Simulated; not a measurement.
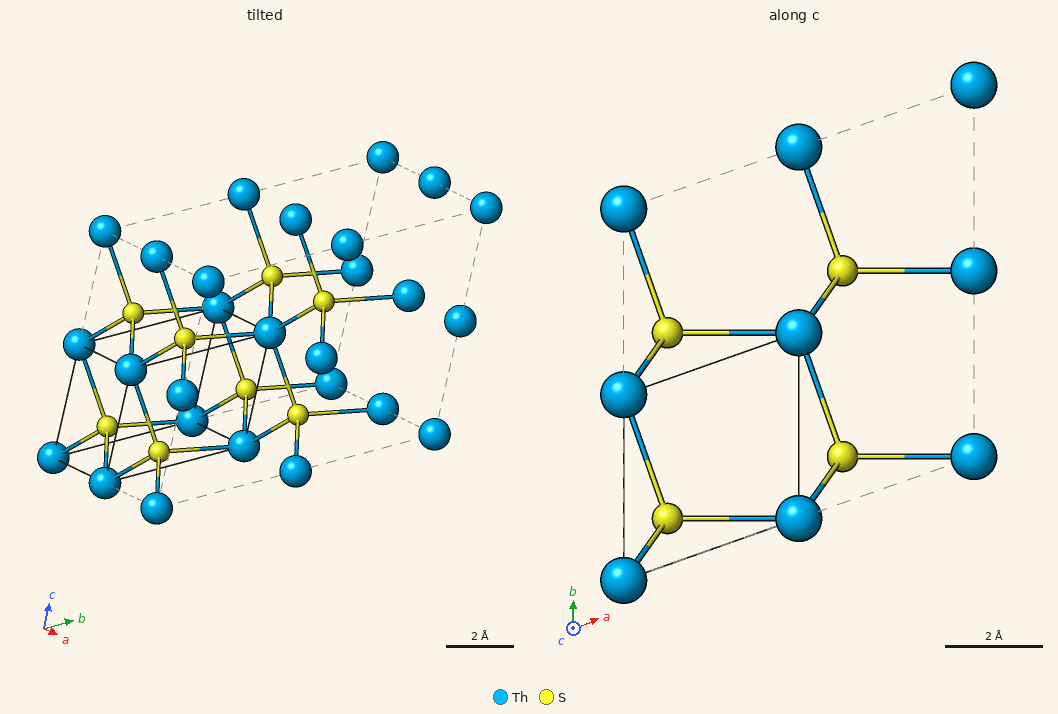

View slightly off an axis and along the c axis, drawn as a ball-and-stick model. Shown are 2×2×2 repeats of the simulation cell, one of them outlined in solid lines.

This input was run:
```yaml
crystal:
  lattice:
    - [0.0, 3.145457437, 3.145457437]
    - [3.145457437, 0.0, 3.145457437]
    - [3.145457437, 3.145457437, 0.0]
  atoms:
    - { symbol: Th, position: [0.0, 0.0, 0.0] }
    - { symbol: S, position: [0.25, 0.25, 0.25] }
basis:
  ecutwfc: 420
  ecutrho_ratio: 4
kpoints:
  mp_grid: { grid: [10, 10, 10] }
hamiltonian:
  xc: pbesol
scf:
  occupations: { method: gaussian, width: 0.05 }
output:
  forces: true
  stress: true
  eigenvalues: true
```
Run as:
```sh
dft run input.yaml --threads 4 --pin off --max-ram 8192MiB --backend cpu --events-out ev --progress --plain --runs-dir out
```

The numbers come from DFT PBEsol, scalar-relativistic, plane waves, PAW, using 420 eV cutoff, 10×10×10 k-points, Gaussian smearing of 0.05 eV, no spin polarisation.

Question: Does it come out as a metal, or with a gap?

Answer: No gap: in this calculation bands cross the Fermi level.

Question: Under what pressure is the structure?

Answer: The computed pressure is 0.0 GPa, close to zero.

It goes back to a structure type filled with these elements by a generator (whether the compound takes this form wasn't checked). Earlier steps of the study may have refined or changed the cell and positions. It was run through an electronic-structure code as a DFT input.

The PBEsol single point behind this (2 atoms in its input) took 2.2 s of wall time on 4 threads (processor not recorded). The program was a development build.
